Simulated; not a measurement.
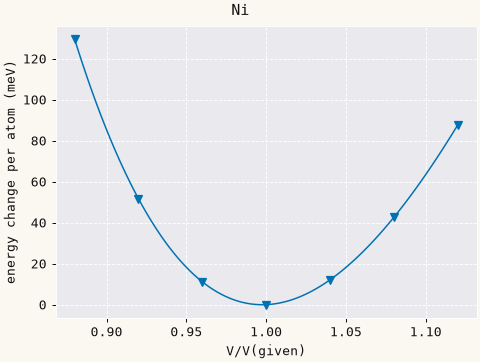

Plotted: energy change per atom against V/V(given) for Ni, space group P6/mmm (No. 191).

Starting cell:
```cif
data_structure
_symmetry_space_group_name_H-M 'P 1'
_symmetry_Int_Tables_number 1
_cell_length_a 3.9393
_cell_length_b 3.9393
_cell_length_c 2.3668
_cell_angle_alpha 90.000
_cell_angle_beta 90.000
_cell_angle_gamma 120.000
_cell_volume 31.81
loop_
_atom_site_label
_atom_site_type_symbol
_atom_site_fract_x
_atom_site_fract_y
_atom_site_fract_z
_atom_site_occupancy
Ni1 Ni 0.00000 0.00000 0.00000 1
Ni2 Ni 0.33333 0.66667 0.50000 1
Ni3 Ni 0.66667 0.33333 0.50000 1
```

Method: plane-wave DFT, scalar-relativistic PAW made under PBE with cores redone for the functional, no dispersion; the given relaxed cell is scaled uniformly, energy at zero smearing counts from the unscaled cell, pressure at the given Fermi-Dirac smearing is positive in compression. Level: r2SCAN, no spin polarisation.

wave cutoff 500 eV; smearing width 0.1 eV; k mesh 10×10×15.

V(given) is 10.60 Å³/atom.

From this curve and the settings, what does the calculation give for the pressure at the same points?

The pressure falls from 38.14 GPa at V/V(given) 0.88 to −18.82 GPa at 1.12, and changes sign near 1.00.

| V/V(given) | pressure (GPa) |
| --- | --- |
| 0.88 | 38.14 |
| 0.92 | 22.34 |
| 0.96 | 9.86 |
| 1.00 | −0.01 |
| 1.04 | −7.82 |
| 1.08 | −13.98 |
| 1.12 | −18.82 |

Limits of the calculation: held non-magnetic: a magnetic state may lie lower.

Time and hardware: 7 timed runs behind this (r2SCAN equation of state; inputs of 3 atoms) took 27 to 37 s of wall time each (median 34 s), on one thread of Intel Xeon Platinum 8259CL (Skylake/Cascade Lake). Launch command: `dft run input.yaml --threads 1 --pin off --max-ram 3584MiB --backend cpu --events-out ev --progress --plain --runs-dir out`. The hosts were shared with other jobs. The program was a development build.
